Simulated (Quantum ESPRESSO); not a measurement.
# Collinear magnetic orders of FeS2 (Marcasite) with Quantum ESPRESSO

Wanted: the moments of FeS2 (Marcasite) and the energy of each order that was tried.

Calculated with Quantum ESPRESSO 7.5; PBEsol; plane waves with GBRV 1.5 PBEsol potentials, no spin-orbit coupling.

The database entry behind the starting cell differs from later determinations by our own check (an axis about 0.6 % short against later determinations), so it need not match the best structure at ambient conditions.

## Step 1: Set-up

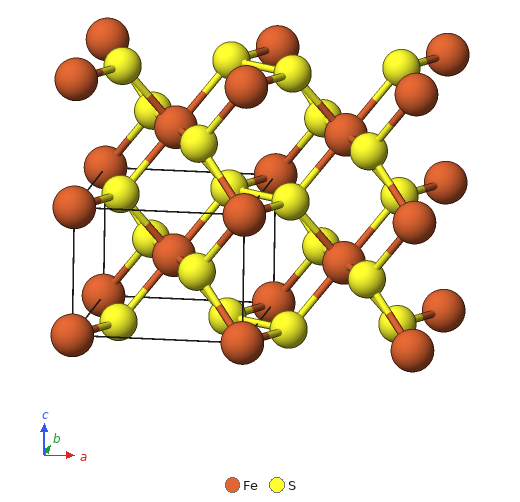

The starting structure, seen slightly off an axis (iron orange, sulfur yellow). 2×1×2 cells are drawn. Some periodic images of atoms are drawn too.

The cell comes from the Crystallography Open Database.

## Step 2: Start 1: ferro ++

The signs are those of the starting moments on the seeded atoms, the atoms that are given a moment.

Input file pw.in:

```
&CONTROL
  calculation = 'scf'
  prefix = 'pwscf'
  outdir = './tmp'
  pseudo_dir = './pseudo'
  disk_io = 'nowf'
/
&SYSTEM
  ibrav = 0
  nat = 6
  ntyp = 2
  ecutwfc = 40
  ecutrho = 280
  nbnd = 42
  occupations = 'smearing'
  smearing = 'fd'
  degauss = 0.00367493
  nspin = 2
  starting_magnetization(1) = 0.25
  starting_magnetization(2) = 0
/
&ELECTRONS
  conv_thr = 1.2d-08
  electron_maxstep = 150
  mixing_beta = 0.3
/
ATOMIC_SPECIES
Fe     55.8450 fe_pbesol_v1.5.uspp.F.UPF
S      32.0600 s_pbesol_v1.4.uspp.F.UPF
CELL_PARAMETERS angstrom
   4.4400000000    0.0000000000    0.0000000000
   0.0000000000    5.3900000000    0.0000000000
   0.0000000000    0.0000000000    3.3700000000
ATOMIC_POSITIONS crystal
Fe      0.0000000000    0.0000000000    0.0000000000
Fe      0.5000000000    0.5000000000    0.5000000000
S       0.2030000000    0.3750000000    0.0000000000
S       0.2970000000    0.8750000000    0.5000000000
S       0.7970000000    0.6250000000    0.0000000000
S       0.7030000000    0.1250000000    0.5000000000
K_POINTS automatic
6 6 6 0 0 0
```

Run with:

```
$ OMP_NUM_THREADS=1 mpirun -n 4 pw.x -nk 4 -in pw.in > pw.out
```

Output:

```text
Program PWSCF v.7.5 starts

     Message from routine setup:
     using ibrav=0 with symmetry is DISCOURAGED, use correct ibrav instead

     K-points division:     npool     =       4
     Subspace diagonalization in iterative solution of the eigenvalue problem:

     G-vector sticks info
     --------------------
     sticks:   dense  smooth     PW     G-vecs:    dense   smooth      PW
     Sum        1915    1089    337                42943    18597    3167

     Using Slab Decomposition

     bravais-lattice index     =            0
     lattice parameter (alat)  =       8.3904  a.u.
     unit-cell volume          =     544.2497 (a.u.)^3
     number of atoms/cell      =            6
     number of atomic types    =            2
     number of electrons       =        56.00
     number of Kohn-Sham states=           42
     kinetic-energy cutoff     =      40.0000  Ry
     charge density cutoff     =     280.0000  Ry
     scf convergence threshold =      1.2E-08
     mixing beta               =       0.3000
     number of iterations used =            8  plain     mixing
     Exchange-correlation= SLA  PW   PSX  PSC
                           (   1   4  10   8   0   0   0)

     celldm(1)=   8.390384  celldm(2)=   0.000000  celldm(3)=   0.000000
     celldm(4)=   0.000000  celldm(5)=   0.000000  celldm(6)=   0.000000

     crystal axes: (cart. coord. in units of alat)
               a(1) = (   1.000000   0.000000   0.000000 )
               a(2) = (   0.000000   1.213964   0.000000 )
               a(3) = (   0.000000   0.000000   0.759009 )

     reciprocal axes: (cart. coord. in units 2 pi/alat)
               b(1) = (  1.000000  0.000000  0.000000 )
               b(2) = (  0.000000  0.823748  0.000000 )
               b(3) = (  0.000000  0.000000  1.317507 )

     PseudoPot. # 1 for Fe read from file:
     fe_pbesol_v1.5.uspp.F.UPF
     Pseudo is Ultrasoft + core correction, Zval = 16.0
     Generated by new atomic code, or converted to UPF format
     Using radial grid of  861 points,  6 beta functions with:
                l(1) =   0
                l(2) =   0
                l(3) =   1
                l(4) =   1
                l(5) =   2
                l(6) =   2
     Q(r) pseudized with  8 coefficients,  rinner =    1.000   1.000   1.000
                                                       1.000   1.000

     PseudoPot. # 2 for S  read from file:
     s_pbesol_v1.4.uspp.F.UPF
     Pseudo is Ultrasoft + core correction, Zval =  6.0
     Generated by new atomic code, or converted to UPF format
     Using radial grid of  907 points,  6 beta functions with:
                l(1) =   0
                l(2) =   0
                l(3) =   1
                l(4) =   1
                l(5) =   2
                l(6) =   2
     Q(r) pseudized with  8 coefficients,  rinner =    1.300   1.300   1.300
                                                       1.300   1.300

     atomic species   valence    mass     pseudopotential
     Fe               16.00    55.84500     Fe( 1.00)
     S                 6.00    32.06000     S ( 1.00)

     Starting magnetic structure
     atomic species   magnetization
     Fe              0.250
     S               0.000

      8 Sym. Ops., with inversion, found ( 4 have fractional translation)

   Cartesian axes

     site n.     atom                  positions (alat units)
         1        Fe     tau(   1) = (   0.0000000   0.0000000   0.0000000  )
         2        Fe     tau(   2) = (   0.5000000   0.6069820   0.3795045  )
         3        S      tau(   3) = (   0.2030000   0.4552365   0.0000000  )
         4        S      tau(   4) = (   0.2970000   1.0622185   0.3795045  )
         5        S      tau(   5) = (   0.7970000   0.7587275   0.0000000  )
         6        S      tau(   6) = (   0.7030000   0.1517455   0.3795045  )

     number of k points=    64  Fermi-Dirac smearing, width (Ry)=  0.0037
                       cart. coord. in units 2pi/alat
        k(    1) = (   0.0000000   0.0000000   0.0000000), wk =   0.0046296
        k(    2) = (   0.0000000   0.0000000   0.2195846), wk =   0.0092593
        k(    3) = (   0.0000000   0.0000000   0.4391691), wk =   0.0092593
        k(    4) = (   0.0000000   0.0000000  -0.6587537), wk =   0.0046296
        k(    5) = (   0.0000000   0.1372913   0.0000000), wk =   0.0092593
        [... 59 further k-points ...]

     Dense  grid:    42943 G-vectors     FFT dimensions: (  48,  60,  36)

     Smooth grid:    18597 G-vectors     FFT dimensions: (  36,  48,  30)

     Check: negative core charge=   -0.000025
     Generating pointlists ...
     new r_m :   0.2056 (alat units)  1.7251 (a.u.) for type    1
     new r_m :   0.2056 (alat units)  1.7251 (a.u.) for type    2

     Initial potential from superposition of free atoms

     starting charge      53.9998, renormalised to      56.0000
     Starting wfcs are   42 randomized atomic wfcs

     Self-consistent Calculation

     iteration #  1     ecut=    40.00 Ry     beta= 0.30
     Davidson diagonalization with overlap
     ethr =  1.00E-02,  avg # of iterations =  6.3

     total energy              =    -596.49882858 Ry
     estimated scf accuracy    <       0.63768231 Ry

     total magnetization       =     3.34 Bohr mag/cell
     absolute magnetization    =     4.89 Bohr mag/cell

     iteration #  2     ecut=    40.00 Ry     beta= 0.30
     Davidson diagonalization with overlap
     ethr =  1.14E-03,  avg # of iterations =  2.0

     total energy              =    -596.53250811 Ry
     estimated scf accuracy    <       0.67257429 Ry

     total magnetization       =     2.34 Bohr mag/cell
     absolute magnetization    =     3.87 Bohr mag/cell

     iteration #  3     ecut=    40.00 Ry     beta= 0.30
     Davidson diagonalization with overlap
     ethr =  1.14E-03,  avg # of iterations =  1.2

     total energy              =    -596.60824008 Ry
     estimated scf accuracy    <       0.19831654 Ry

     total magnetization       =     2.73 Bohr mag/cell
     absolute magnetization    =     4.24 Bohr mag/cell

     [... further iterations left out ...]

     iteration # 12     ecut=    40.00 Ry     beta= 0.30
     Davidson diagonalization with overlap
     ethr =  2.62E-07,  avg # of iterations =  2.2

     total energy              =    -596.74456769 Ry
     estimated scf accuracy    <       0.00005691 Ry

     total magnetization       =    -0.00 Bohr mag/cell
     absolute magnetization    =     0.02 Bohr mag/cell

     iteration # 13     ecut=    40.00 Ry     beta= 0.30
     Davidson diagonalization with overlap
     ethr =  1.02E-07,  avg # of iterations =  1.5

     total energy              =    -596.74457911 Ry
     estimated scf accuracy    <       0.00000326 Ry

     total magnetization       =     0.00 Bohr mag/cell
     absolute magnetization    =     0.01 Bohr mag/cell

     iteration # 14     ecut=    40.00 Ry     beta= 0.30
     Davidson diagonalization with overlap
     ethr =  5.82E-09,  avg # of iterations =  3.1

     total energy              =    -596.74458082 Ry
     estimated scf accuracy    <       0.00000026 Ry

     total magnetization       =    -0.00 Bohr mag/cell
     absolute magnetization    =     0.00 Bohr mag/cell

     iteration # 15     ecut=    40.00 Ry     beta= 0.30
     Davidson diagonalization with overlap
     ethr =  4.68E-10,  avg # of iterations =  4.3

     Magnetic moment per site  (integrated on atomic sphere of radius R)
     atom   1 (R=0.206)  charge= 13.9420  magn=  0.0000
     atom   2 (R=0.206)  charge= 13.9420  magn=  0.0000
     atom   3 (R=0.206)  charge=  3.5464  magn= -0.0000
     atom   4 (R=0.206)  charge=  3.5464  magn= -0.0000
     atom   5 (R=0.206)  charge=  3.5464  magn= -0.0000
     atom   6 (R=0.206)  charge=  3.5464  magn= -0.0000

     End of self-consistent calculation

     Number of k-points >= 100: set verbosity='high' to print the bands.

     the Fermi energy is    12.9685 ev

!    total energy              =    -596.74458105 Ry
     estimated scf accuracy    <       0.00000001 Ry
     smearing contrib. (-TS)   =      -0.00000168 Ry
     internal energy E=F+TS    =    -596.74457937 Ry

     The total energy is F=E-TS. E is the sum of the following terms:
     one-electron contribution =    -337.37133167 Ry
     hartree contribution      =     198.17713493 Ry
     xc contribution           =     -91.59012863 Ry
     ewald contribution        =    -365.96025400 Ry

     total magnetization       =    -0.00 Bohr mag/cell
     absolute magnetization    =     0.00 Bohr mag/cell

     convergence has been achieved in  15 iterations

=------------------------------------------------------------------------------=
   JOB DONE.
=------------------------------------------------------------------------------=
```

The job ended after 32 s (4 MPI ranks of AMD EPYC 9R45 (Zen 5), shared host; peak memory 0.65 GiB).

The spin moment in the atom's sphere vanishes on all atoms.

Numbers from this step:

```yaml
smearing_term_ts: 2.28e-5 eV
magnetization: 0 μB
absolute_magnetization: 0 μB
final_state: non-magnetic
```

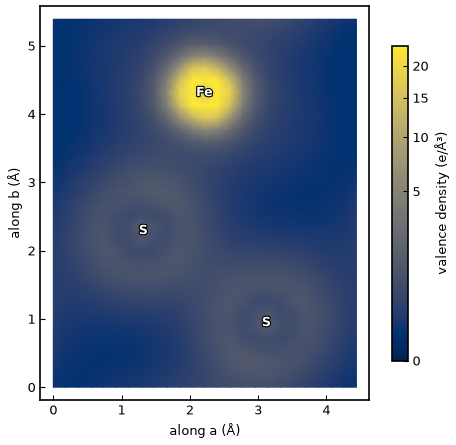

Valence density in the ab plane at fractional z = 0.000, with atoms of Fe and S within 0.2 Å of it. It is the smooth field of the valence electrons, not physical close to the nuclei. The map starts off the cell's origin, so that atoms lie inside it. The colour scale is stretched toward low values.

(Continued in part 2 of 2.)

[Logs and program files are shortened in this print: banners, set-up blocks, solver, clock and traceback lines can be left out without a mark of their own.]

[Logs are printed without paths, hosts, clocks, repeated set-up lines and the standing remarks that a program may print on its own settings, such as how far it seeks lower states.]

[Hosts, paths, dates, database ids (printed as entryN), source tags and the programs' standing remarks are cut or masked in the printed files.]

[Where a cell is said to come from a database of computed structures, the database is the Materials Project.]
